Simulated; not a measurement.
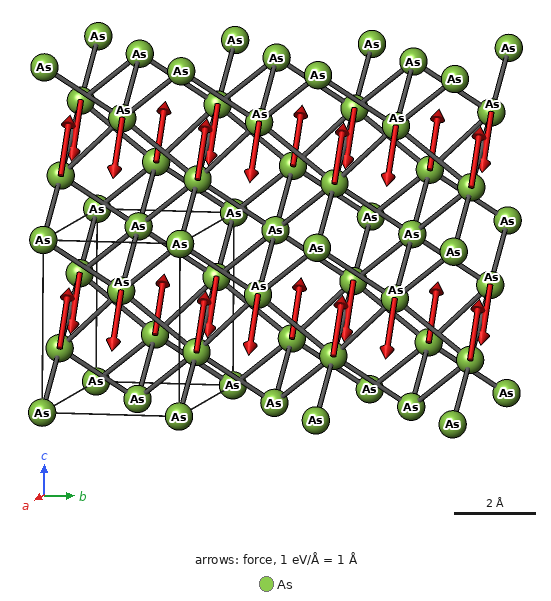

Starting geometry of a crystal of As (a generated structure, set up in C2/m) (coarse preliminary run) with the computed forces as red arrows. The picture is a ball-and-stick view of the conventional cell (2 times the calculation's cell), repeated 1 × 3 × 2 with one cell outlined, seen slightly off an axis. Lengths and directions refer to the drawn axes.

Level of theory: DFT PBE, scalar-relativistic, plane waves, PAW. Set-up: plane-wave cutoff 420 eV; k-point mesh 6 × 6 × 4; occupations gaussian; smearing width 0.1 eV; no spin polarisation; cell and atoms relaxed; force threshold 0.04 eV/Å; at most 70 steps.

Is this structure relaxed? If not, where do the atoms go?

It isn't relaxed: the largest force vector, on As atoms, is 1.76 eV/Å. The atoms end up moving mostly along the starting forces (cosine between the two patterns 0.97). The largest moves relative to the cell, 0.13 Å, are those of As atoms. The drawn cell changes as follows: a 6.164 → 6.589 Å (+6.9 %), b 3.473 → 3.945 Å (+13.6 %), c 4.299 → 4.719 Å (+9.8 %), β 91.7° → 91.1°; the volume changes by +33.3 %. Among the contacts that change: As–As 2.416 → 2.726 Å, As–As 2.456 → 2.740 Å, As–As 2.477 → 2.739 Å, As–As 2.787 → 2.726 Å. Among the angles between lasting bonds that change: As–As–As 171.4° → 180.0°, As–As–As 84.2° → 89.3°, As–As–As 95.5° → 90.8°. The space group stays C2/m (No. 12). The energy falls by 1.743 eV per cell of the calculation in 6 accepted moves (9 points after the start). The largest force component goes from 1.4 to 0.0023 eV/Å. Pressure: 42.85 GPa at the start and −0.26 GPa at the end. The line search rejected the trial step at point 7 of the run, counted from 0. The SCF was repeated twice at an unchanged geometry on a basis and grid sized afresh for the cell, which shifted the energy by 13.8 meV per cell of the calculation at most. The run took 39 s on 1 thread of Arm Neoverse V1, with other jobs on the host, peak memory 0.35 GiB.
